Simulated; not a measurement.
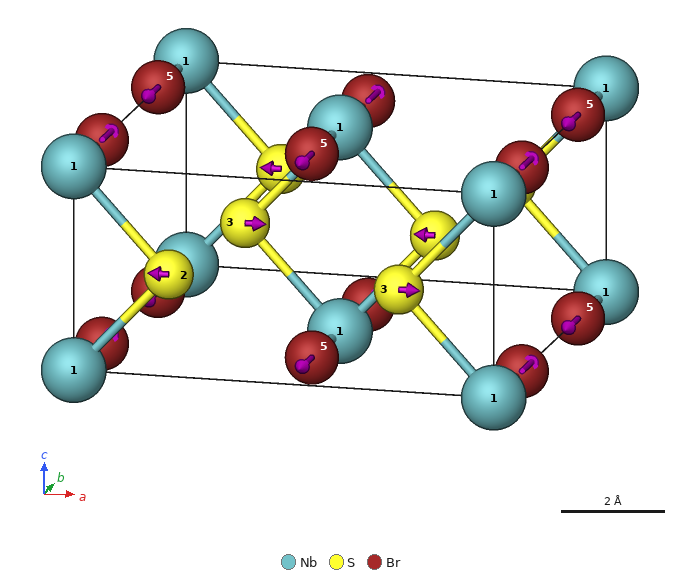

This is a relaxation of a crystal of NbS₂Br₂ (built on the CdN2Cl2 type) (coarse preliminary run). The starting structure is drawn; purple arrows show the displacements (the part carried along by the change of the cell is left out), 3 times their true length.

The picture is a ball-and-stick view of the conventional cell (2 times the calculation's cell), seen slightly off an axis. Lengths and directions refer to the drawn axes.

Case: CdN2Cl2 type (Cmmm, No. 65).

Level of theory: DFT PBEsol, scalar-relativistic, plane waves, PAW. Settings: plane-wave cutoff 420 eV; k-point mesh 4 × 4 × 4; occupations gaussian; smearing width 0.1 eV; collinear spin; cell and atoms relaxed; force threshold 0.04 eV/Å; at most 70 steps.

Atoms of which element are displaced furthest, and by how much?

Bromine: up to 0.34 Å, against 0.15 Å for sulfur.

What happened in the run?

The largest moves relative to the cell, 0.34 Å, are those of Br atoms. Largest moves by element: Br 0.34 Å, S 0.15 Å. Nb stays in place. The volume changes by −19.5 %, with a 8.511 → 8.297 Å (−2.5 %), b 8.626 → 8.829 Å (+2.4 %), c 4.120 → 3.326 Å (−19.3 %). Near-neighbour distances that change, for instance: Br–Br 4.120 → 3.326 Å, Nb–S 2.819 → 2.397 Å, Br–Nb 2.157 → 2.542 Å. Among the angles between lasting bonds that change: S–Nb–S 93.9° → 87.8°, Nb–S–Nb 93.9° → 87.8°, S–Nb–S 86.1° → 92.2°. The space group stays Cmmm (No. 65). The energy falls by 3.915 eV per cell of the calculation in 6 accepted moves (7 points after the start). The largest force component goes from 6.6 to 0.036 eV/Å. Pressure: 2.80 GPa at the start and 0.16 GPa at the end. The SCF was repeated once at an unchanged geometry on a basis and grid sized afresh for the cell, which shifted the energy by 1.6 meV per cell of the calculation at most. The program noted that the starting moments weren't kept. The run took 120 s on 1 thread of Arm Neoverse V1, with other jobs on the host, peak memory 0.49 GiB.

Limits of the set-up: the k-point mesh is coarse for a cell with partly filled bands.
